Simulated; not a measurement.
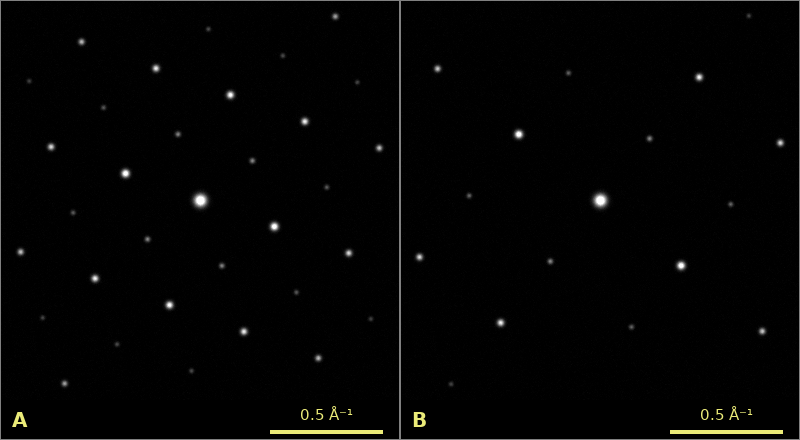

Kinematic electron diffraction patterns (300 kV, B = 0.5 Å², same scale, each along a low-index zone) of two structures of composition BiPd, each relaxed at zero pressure with DFT PBEsol, scalar-relativistic, plane waves, PAW.

The structures (standard cells):
1. R-3m (No. 166), a = 3.897 Å, c = 10.178 Å (hexagonal axes), 6 atoms; generated start, possibly hypothetical
2. P6_3/mmc (No. 194), a = 4.258 Å, c = 5.631 Å (hexagonal axes), 4 atoms; generated start, possibly hypothetical

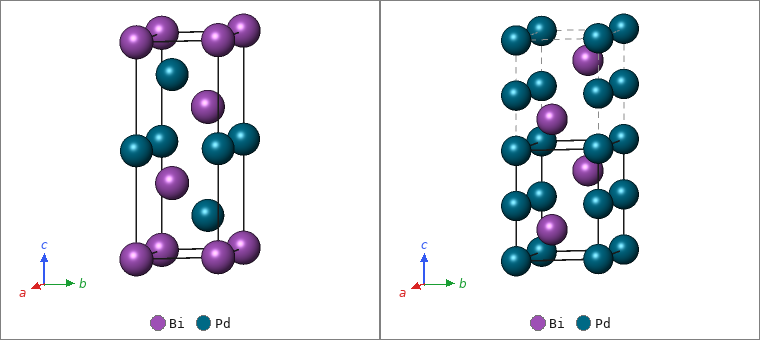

Drawings of the structures 1 to 2, from left to right (each may span several cells).

Which pattern belongs to which structure, and along which zone?

Answer. A is structure 1 along [100] or an equivalent direction: oblique net of 0 0 3 at d = 3.39 Å and 0 -1 1 at d = 3.20 Å, 71.7° apart. B is structure 2 along [210] or an equivalent direction: rectangular net of 0 0 2 at d = 2.82 Å and 1 -2 0 at d = 2.13 Å, 90.0° apart (some points of this net are extinct or too weak to see).

Rank the structures by their computed energy.

Answer. Structure 2 (P6_3/mmc, 22.10 Å³ an atom) is the lowest of these; structure 1 (R-3m, 22.31 Å³ an atom) lies about 190 meV an atom higher. These are static energies at 0 K; other structures, not shown, may lie lower still.

Timing: of two timed runs behind this (PBEsol cell relaxation; inputs of 4 to 6 atoms), the shorter needed 2.6 min of wall time and the longer 5.2 min, on one thread of Intel Xeon Platinum 8488C (Sapphire Rapids). Launch command: `dft run input.yaml --threads 1 --pin off --max-ram 2560MiB --backend cpu --events-out ev --progress --plain --runs-dir out`. The hosts were shared, so the times are rough. The program was a development build.
